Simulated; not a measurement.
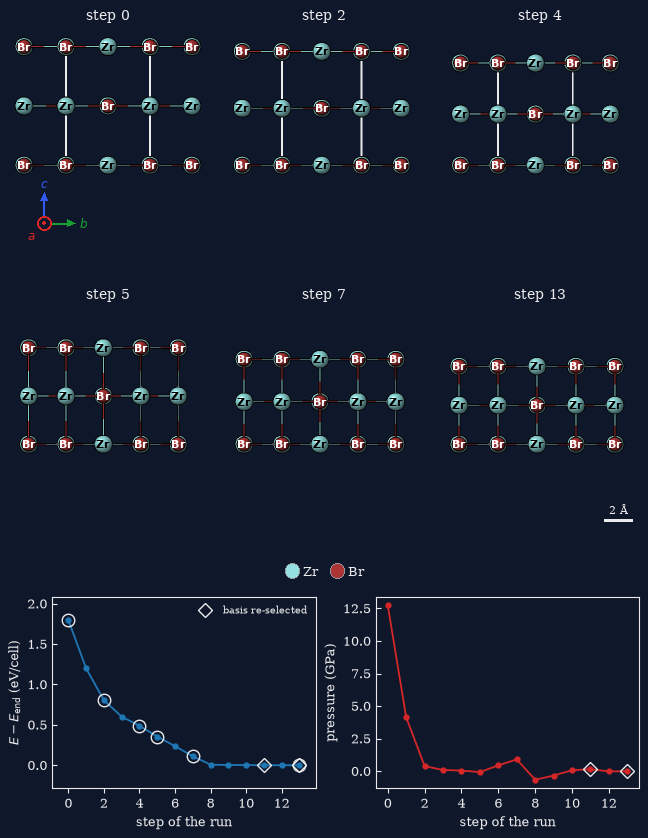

Frames of a relaxation of solid ZrBr (a generated structure, set up in Fmmm) (coarse preliminary run), marked on the history of the run. Style: ball-and-stick. Shown: the conventional cell (4 times the calculation's cell), along the a axis. Lengths and directions refer to the drawn axes.

All numbers below come from DFT PBE, scalar-relativistic, plane waves, PAW. (plane-wave cutoff 420 eV; k-point mesh 6 × 6 × 6; occupations gaussian; smearing width 0.1 eV; no spin polarisation; cell and atoms relaxed; force threshold 0.04 eV/Å; at most 70 steps)

> Describe the path.

The atoms keep their places relative to the cell (all moves are under 0.005 Å). Cell: a 4.668 → 5.576 Å (+19.5 %), b 5.999 → 5.572 Å (−7.1 %), c 8.473 → 5.572 Å (−34.2 %). Volume −27.0 %. Among the contacts that change: Br–Zr 4.236 → 2.786 Å, Br–Zr 2.334 → 2.788 Å, Br–Zr 3.000 → 2.786 Å. New bonds form: Br–Zr (4.24 → 2.79 Å). The space group (tolerance 0.01 Å) goes from Fmmm (No. 69) to Fm-3m (No. 225). The energy falls by 1.798 eV per cell of the calculation in 11 accepted moves (13 points after the start). All forces vanish by symmetry, so only the cell relaxes. Pressure: 12.73 GPa at the start and −0.02 GPa at the end. The SCF was repeated twice at an unchanged geometry on a basis and grid sized afresh for the cell, which shifted the energy by 2.3 meV per cell of the calculation at most. The run took 17 s on 1 thread of Intel(R) Xeon(R) 6975P-C (Granite Rapids) (shared host), peak memory 0.39 GiB. From step 0 to 2: volume −0.8 %, energy −0.993 eV per cell of the calculation. From step 2 to 4: volume −12.0 %, energy −0.316 eV per cell of the calculation. From step 4 to 5: volume −5.1 %, energy −0.133 eV per cell of the calculation. From step 5 to 7: volume −9.8 %, energy −0.244 eV per cell of the calculation. From step 7 to 13: volume −2.5 %, energy −0.111 eV per cell of the calculation.

```json
{"step": "0", "E − E(0), meV/atom": "0.00", "pressure, GPa": "12.73", "volume, Å³/atom": "29.660", "note": ""}
{"step": "1", "E − E(0), meV/atom": "-299.88", "pressure, GPa": "4.13", "volume, Å³/atom": "30.742", "note": ""}
{"step": "2", "E − E(0), meV/atom": "-496.71", "pressure, GPa": "0.39", "volume, Å³/atom": "29.434", "note": ""}
{"step": "3", "E − E(0), meV/atom": "-598.41", "pressure, GPa": "0.09", "volume, Å³/atom": "27.353", "note": ""}
{"step": "4", "E − E(0), meV/atom": "-654.78", "pressure, GPa": "0.04", "volume, Å³/atom": "25.909", "note": ""}
{"step": "5", "E − E(0), meV/atom": "-721.16", "pressure, GPa": "-0.07", "volume, Å³/atom": "24.589", "note": ""}
{"step": "6", "E − E(0), meV/atom": "-780.70", "pressure, GPa": "0.44", "volume, Å³/atom": "23.250", "note": ""}
{"step": "7", "E − E(0), meV/atom": "-843.21", "pressure, GPa": "0.90", "volume, Å³/atom": "22.184", "note": ""}
{"step": "8", "E − E(0), meV/atom": "-895.48", "pressure, GPa": "-0.66", "volume, Å³/atom": "21.859", "note": ""}
{"step": "9", "E − E(0), meV/atom": "-897.46", "pressure, GPa": "-0.34", "volume, Å³/atom": "21.703", "note": ""}
{"step": "10", "E − E(0), meV/atom": "-897.69", "pressure, GPa": "0.07", "volume, Å³/atom": "21.597", "note": ""}
{"step": "11", "E − E(0), meV/atom": "-898.85", "pressure, GPa": "0.15", "volume, Å³/atom": "21.597", "note": "same geometry, new basis"}
{"step": "12", "E − E(0), meV/atom": "-898.93", "pressure, GPa": "-0.02", "volume, Å³/atom": "21.640", "note": ""}
{"step": "13", "E − E(0), meV/atom": "-898.93", "pressure, GPa": "-0.02", "volume, Å³/atom": "21.640", "note": "same geometry, new basis"}
```
